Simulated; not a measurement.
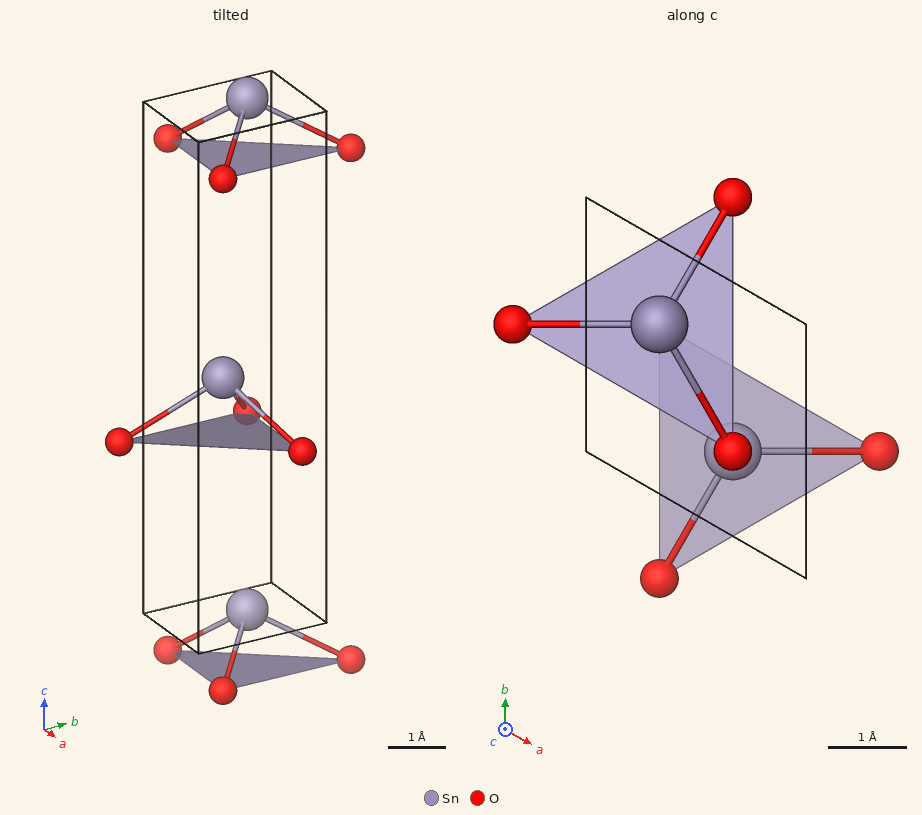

Drawn in the polyhedral manner and seen slightly off an axis and along the c axis. The frame is the conventional unit cell; atoms at its boundary are shown with their periodic copies. A few atoms beyond the faces are included.

SnO, space group P6_3mc (No. 186), a = 3.298 Å, b = 3.298 Å, c = 9.216 Å, α = 90.00°, β = 90.00°, γ = 120.00°. Its origin is a structure type filled with these elements by a generator (whether the compound takes this form wasn't checked). Earlier steps of the study, as a rule a relaxation of our own, may have changed the cell and positions, so they can lie some per cent off the listed ones. The program was used for an electronic-structure calculation on it.

This one geometry was computed with an electronic-structure code (DFT, plane waves, PAW) at six levels of theory: PBE with spin-orbit coupling, dielectric-dependent PBE0 (fraction 1/eps_inf of PBE), r2SCANh, PBE, PBE0 and HSE06. It was relaxed beforehand with r2SCAN.

Question: Which level gives the highest pressure at this volume, and what does that say about its equilibrium volume?

Answer: Highest: PBE with spin-orbit coupling (3.1 GPa) and PBE (3.1 GPa), which points to the largest equilibrium volume. Lowest, with the smallest volume: r2SCANh (-0.8 GPa). Levels within 0.5 GPa of each other can't be told apart.

Question: How does the band gap change with the level of theory?

Answer: PBE with spin-orbit coupling: a gap of 1.38 eV, indirect; PBE: a gap of 1.39 eV, indirect; HSE06: a gap of 1.91 eV, indirect; r2SCANh: a gap of 2.05 eV, indirect; dielectric-dependent PBE0 (fraction 1/eps_inf of PBE): a gap of 2.08 eV, indirect; PBE0: a gap of 2.57 eV, indirect.

Question: Collect the results in a table.

Answer:
| level | cutoff (eV) | k-mesh of the run's cell | gap (eV) | pressure (GPa) |
| --- | --- | --- | --- | --- |
| PBE with spin-orbit coupling | 420 | 12×12×4 | 1.38 | 3.1 |
| dielectric-dependent PBE0 (fraction 1/eps_inf of PBE) | 420 | 6×6×2 | 2.08 | 1.1 |
| r2SCANh | 500 | 6×6×2 | 2.05 | -0.8 |
| PBE | 420 | 12×12×4 | 1.39 | 3.1 |
| PBE0 | 420 | 6×6×2 | 2.57 | -0.2 |
| HSE06 | 420 | 6×6×2 | 1.91 | -0.2 |

Gaps are taken on the k-mesh, the band path or extra points of each run.

Run times: 6 timed runs behind this (inputs of 4 atoms) took 9.7 s to 2.3 min of wall time each (median 86 s), on 2 threads of Arm Neoverse V1. Among them: PBE band structure, 9.7 s; HSE06 single point, 86 s; PBE0 single point, 87 s; r2SCANh single point, 98 s. Launch command: `dft run input.yaml --threads 2 --pin off --max-ram 2211MiB --backend cpu --events-out ev --progress --plain --runs-dir out`. The times give a sense of scale, and aren't a controlled comparison. The hosts were shared, and the program was a development build.
